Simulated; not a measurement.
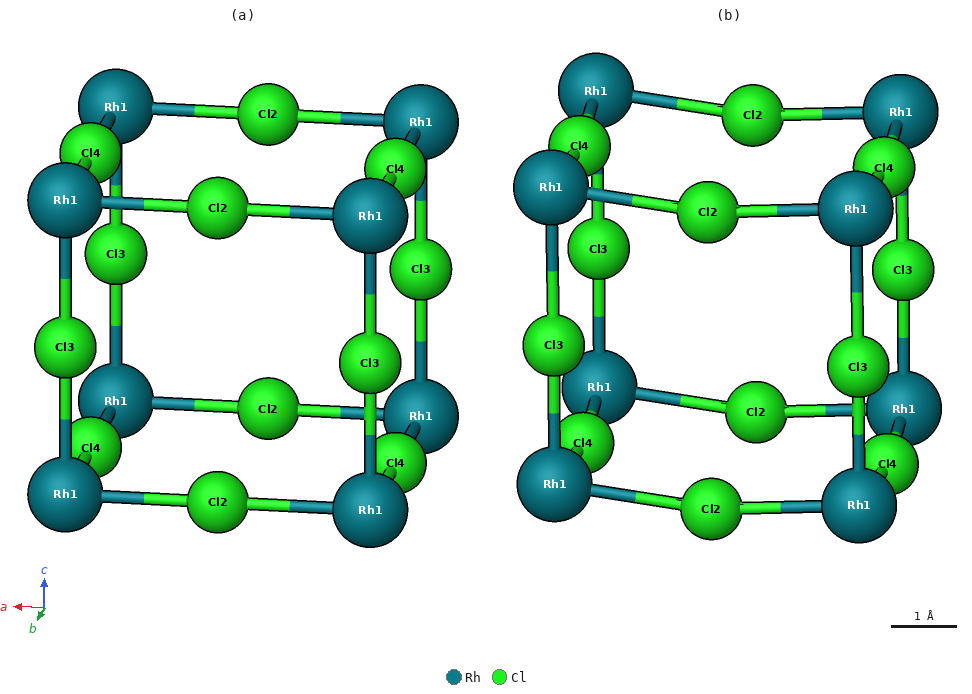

Left: crystalline RhCl$_{3}$ (built on the ReO3 type). Right: the same structure after one change, at the same scale. Style: ball-and-stick. Shown: the cell of the calculation, from a free direction.

Level of theory: DFT PBE, scalar-relativistic, plane waves, PAW. Set-up: plane-wave cutoff 420 eV; k-point mesh 8 × 8 × 8; occupations gaussian; smearing width 0.05 eV; no spin polarisation.

Which change leads from the left to the right?

The cell is strained by +2.9 % along [1 −1 1], −0.9 % along [2 −1 −3], −2.1 % along [2 3 0] (volume −0.2 %) and atoms are displaced by up to 0.15 Å (root mean square over those that move 0.11 Å) relative to the cell: Cl2 0.15 Å roughly along [0 −1 −2], Rh1 0.13 Å along [1 0 3]. No relaxation follows.

How do the computed properties respond?

Among the bonded contacts that change: Cl–Rh 2.389 → 2.256 to 2.542 Å. The space group (tolerance 0.01 Å) goes from Pm-3m (No. 221) to P1 (No. 1). Energy change: −13.1 meV per atom. Pressure: 0.0 GPa before, 0.3 GPa after. The principal stresses (compression positive) are 1.8 GPa roughly along [0 1 3], 0.2 GPa roughly along [2 3 0], −1.1 GPa roughly along [3 −2 0]. The largest force is 0.52 eV/Å, on Cl3, roughly along [−1 1 3]. The forces point along the displacements, not back (cosine 0.48).

Timing: of two timed runs behind this (PBE single point; inputs of 4 atoms), the shorter took 1.9 s of wall time and the longer 28 s, on 2 threads of Arm Neoverse V2. Launch command: `dft run input.yaml --threads 2 --pin off --max-ram 2662MiB --backend cpu --events-out ev --progress --plain --runs-dir out`. The hosts were shared, and the program was a development build.
